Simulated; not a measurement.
**Energy of ZrAs along an even scaling of the cell**

System: ZrAs (P6/mmm, 2 atoms in the cell).
Method: Kohn-Sham DFT of a periodic cell, PBE, built-in PAW, no spin polarisation.

The 6 runs differ only in the geometry, by an even scaling of the cell at fixed fractional positions. The structure was built on a prototype by a generator; it need not be a known phase.

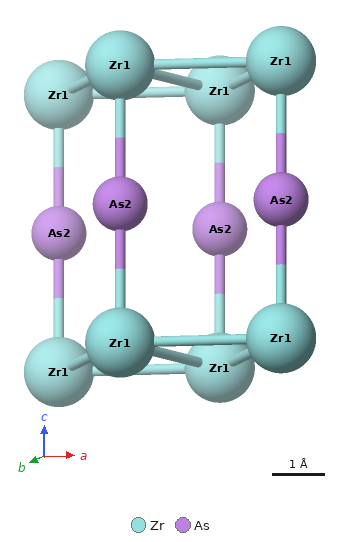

Figure 1. The structure of run 4 (ball-and-stick view of the cell of the calculation, seen at an oblique angle; atoms are numbered from 1 in the order of the input).

**Input of run 4**
```yaml
crystal:
  lattice:
    - [3.1243555659, 0.0, 0.0]
    - [-1.562177783, 2.7057716446, 0.0]
    - [0.0, 0.0, 5.4368497842]
  atoms:
    - { symbol: Zr, position: [0.0, 0.0, 0.0] }
    - { symbol: As, position: [0.0, 0.0, 0.5] }
hamiltonian:
  xc: pbe
  pseudopotentials: { kind: paw }
kpoints:
  mp_grid: { grid: [10, 10, 5] }
scf:
  occupations: { method: fermi_dirac, width: 0.05 }
output:
  forces: true
  stress: true
  eigenvalues: true
```

Command:
```bash
dft run input.yaml --threads 2 --pin off --max-ram 5632MiB --backend cpu --events-out ev --progress --plain --runs-dir out
```

Lattice vectors (Å) and fractional positions of run 4:
```
   3.124356    0.000000    0.000000
  -1.562178    2.705772    0.000000
   0.000000    0.000000    5.436850
Zr  0.000000  0.000000  0.000000
As  0.000000  0.000000  0.500000
```

Run 3 differs from it as follows:
```diff
-    - [3.1243555659, 0.0, 0.0]
-    - [-1.562177783, 2.7057716446, 0.0]
-    - [0.0, 0.0, 5.4368497842]
+    - [3.0829684999, 0.0, 0.0]
+    - [-1.5414842499, 2.6699293893, 0.0]
+    - [0.0, 0.0, 5.3648300487]
```

**Results, with one run withheld**

```tsv
run	volume per atom (Å³)	free energy per atom, from the lowest run given (meV)	pressure (GPa)
1	21.179	21.10	5.72
2	21.629	7.98	3.65
3	22.080	?	?
4	22.981	0.00	−1.51
5	23.432	6.27	−2.93
6	23.882	16.34	−4.21
```

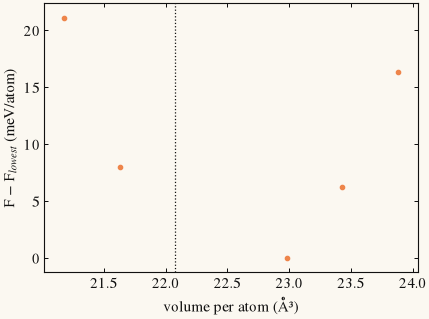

Figure 2. Free energy per atom of the runs given; the dotted line marks run 3.

Fit the runs given and predict run 3.

A cubic polynomial in V^(−2/3) (the Birch–Murnaghan form), fitted to the 5 runs given, misses them by at most 0.01 meV per atom. With x = V^(−2/3) − 0.12517 Å⁻², it reads F = −2.082 − 229.52 x + 8.2198e+05 x² − 7.5264e+05 x³ (meV per atom). At run 3 it gives 0.41 meV per atom, and the run itself gives 0.41. The slope of the fit gives a pressure −dF/dV of 1.76 GPa there, and the run prints 1.76 GPa. The fit has its minimum at 22.544 Å³ per atom, where V d²F/dV² gives 81.5 GPa. Cell shape and fractional positions are held, so this is the stiffness under even scaling; the relaxed bulk modulus wasn't computed.

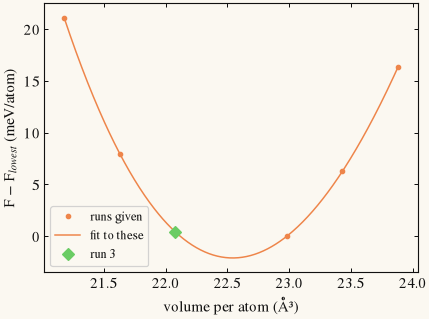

Figure 3. The fit and the withheld run.

**Output, shortened to warnings, some set-up lines, iterations and results (run 3)**
```
Basis set: ecut = 420 eV, 857 PW (Γ), exchange–correlation on 48×48×72 points (8 copies of the dense FFT grid, shifted against one another)
Symmetry: 24 space group operations
k-points: 42 of 500
Initial density: superposition of atomic densities (neutral atoms: chi_scale 0, normalization atom), corrected by the library's trained network
[...]
SCF iter   1: F=—  HF=-9039.588308 eV  |F-HF|=—  |Δ(HF+E_count)|=         —  Δρ=3.06e-3  dr2=7.47e-3  ethr=1.77e-3  ⟨swp⟩=5.3  Hψ=3172  notcnv=0
SCF iter   2: F=—  HF=-9039.587373 eV  |F-HF|=—  |Δ(HF+E_count)|=   9.35e-4  Δρ=1.89e-3  dr2=1.98e-3  ethr=2.77e-5  ⟨swp⟩=1.3  Hψ=1106  notcnv=0
SCF iter   3: F=—  HF=-9039.587233 eV  |F-HF|=—  |Δ(HF+E_count)|=   1.40e-4  Δρ=5.77e-4  dr2=2.78e-4  ethr=7.32e-6  ⟨swp⟩=3.0  Hψ=1294  notcnv=0
SCF iter   4: F=—  HF=-9039.587179 eV  |F-HF|=—  |Δ(HF+E_count)|=   5.49e-5  Δρ=1.93e-4  dr2=1.14e-5  ethr=1.03e-6  ⟨swp⟩=2.0  Hψ=1247  notcnv=0
SCF iter   5: F=—  HF=-9039.587189 eV  |F-HF|=—  |Δ(HF+E_count)|=   1.05e-5  Δρ=7.30e-5  dr2=1.94e-6  ethr=4.23e-8  ⟨swp⟩=2.0  Hψ=976  notcnv=0
SCF iter   6: F=-9039.587189 eV  HF=-9039.587189 eV  |F-HF|=1.25e-9  |Δ(HF+E_count)|=   2.58e-7  Δρ=1.44e-5  dr2=8.03e-8  ethr=3.70e-10  ⟨swp⟩=3.2  Hψ=3130  notcnv=0
SCF 1 converged in 6 iterations: F = -9039.587189 eV  dr2 = 8.03e-8
SCF converged after 6 iterations
Free energy (F): -9039.587189 eV
Harris-Foulkes:  -9039.587189 eV  (|F-HF|=1.25e-9)
Internal energy: -9039.570325 eV  (E = F + TS)
E sigma→0 (E₀):  -9039.578757 eV
Entropy (-TS):   -0.016865 eV (-8.432 meV/atom)
Fermi energy:    12.576875 eV
--- Per-component energies (eV) ---
  E_band       = -315.455699
  E_kinetic    = 436.307172
  E_local      = -2301.216397  (includes V_loc(G=0)·N_el)
  E_nonlocal   = -589.831970
  E_hartree    = 1128.425849
  E_xc         = -240.845592
  E_vxc        = -270.134225  (∫ρ·V_xc dr)
  E_paw        = -4788.711898  (= ΣΔE_a)
  E_vpaw       = 152.566294  (= ΣTr[D̂ρ^β])
  E_aug_tail   = 0.000033  (compensation charges beyond the density's cutoff)
  E_ewald      = -2683.697520
  E_smearing   = -0.016865  (= −TS)
  E_closure    = 0.000000  (closes the sum)
  Σ components = -9039.587189   (vs F -9039.587189, Δ=0.00e0)
--- Forces (eV/Å), atoms counted from 1 ---
  atom   1  Zr    -0.00000000    -0.00000000     0.00000000
  atom   2  As     0.00000000     0.00000000     0.00000000
  max |Σ_I F_I| component: 4.93e-32 eV/Å
--- Stress (GPa, compression-positive) ---
        1.644943       0.000000       0.000000
        0.000000       1.644943       0.000000
        0.000000       0.000000       1.997345
  P = ⅓ Tr σ = 1.7624 GPa (17.624 kbar)
```
